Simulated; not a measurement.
This input was run:

```
crystal:
  lattice:
    - [2.8035417653, 0.0, 0.0]
    - [0.0, 2.8035417653, 0.0]
    - [0.0, 0.0, 2.7925406604]
  atoms:
    - { symbol: Na, position: [0.0, 0.0, 0.0] }
    - { symbol: F, position: [0.5, 0.5, 0.5] }
kpoints:
  mp_grid: { grid: [6, 6, 6] }
  band_path:
    path: [[0.0, 0.0, 0.0], [0.0, 0.5, 0.0], [0.5, 0.5, 0.0], [0.5, 0.5, 0.5]]
    npoints: 1
hamiltonian:
  xc: hse06
scf:
  occupations: { method: fixed }
  n_extra_bands: 4
output:
  forces: true
  stress: true
  eigenvalues: true
```

Run as:
```bash
dft run input.yaml --threads 4 --pin off --max-ram 3686MiB --backend cpu --events-out ev --progress --plain --runs-dir out
```

What will the density of states look like?

There is a gap; over the k points computed it is 8.27 eV (indirect; the smallest direct gap is 8.61 eV). The upper group of valence states starts about 2.7 eV under the valence-band top (which lies at −4.1 eV on this axis), with a gap beneath it; it holds about 6 electrons a cell. Within the window shown, the tallest peak of the filled states lies 0.7 eV under the valence-band top, at about 3.7 states per eV and cell.

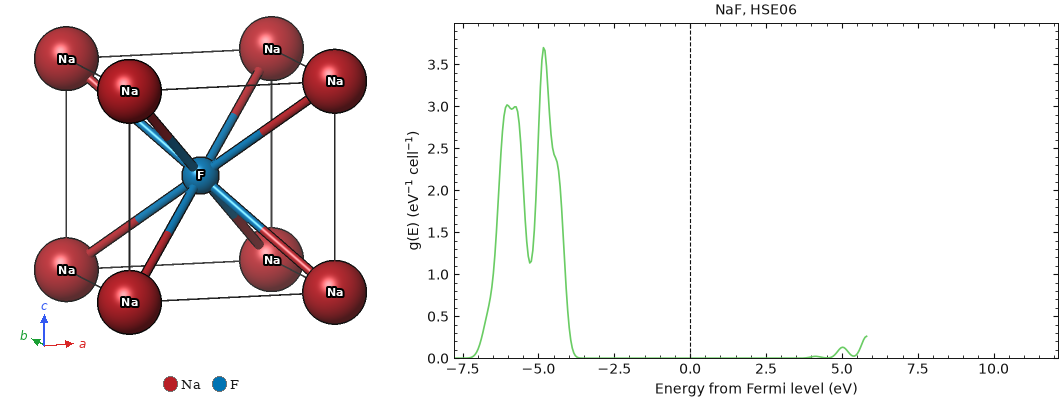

Density of states, beside the structure. Energies are counted from the Fermi level, put mid-gap where there is a gap. The curve is built from the levels of the k mesh with Gaussians 0.4 eV wide, which also blur the band edges.

Timing: the HSE06 single point behind this (2 atoms in its input) took 20 s on 4 threads (processor not recorded). The program was a development build.
